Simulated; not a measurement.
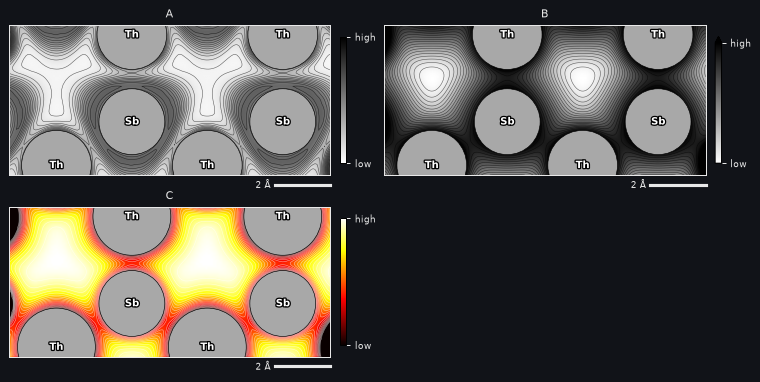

ThSb: 3 fields on the (001) plane of the conventional cell, with unlabelled colour scales. Grey discs cover the atomic cores.

Space group P6₃/mmc; started from the wurtzite prototype, which need not be the ambient phase.

Method: DFT PBE, spin-orbit coupling, plane waves, PAW.

Which field does each panel show? The fields are: electron localisation function, electrostatic potential energy of an electron and valence pseudo-density.

Panel A: electron localisation function. Panel B: valence pseudo-density. Panel C: electrostatic potential energy of an electron (low next to the atoms, rising into the space between them). From the grid: Th–Sb (3.13 Å): the density is about 0.28 e/Å³ at the midpoint; the ELF peaks at about 0.60 in the valence shell of Sb, 1.3 Å from its nucleus, and drops to about 0.30 between the two atoms (no shared electron pair shows on this line).

Time and hardware: the PBE single point with spin-orbit coupling behind this (4 atoms in its input) took 63 s of wall time on 2 threads of Arm Neoverse V2, with a peak memory of 1.2 GiB. The host was shared, so the time is rough. The program was a development build.
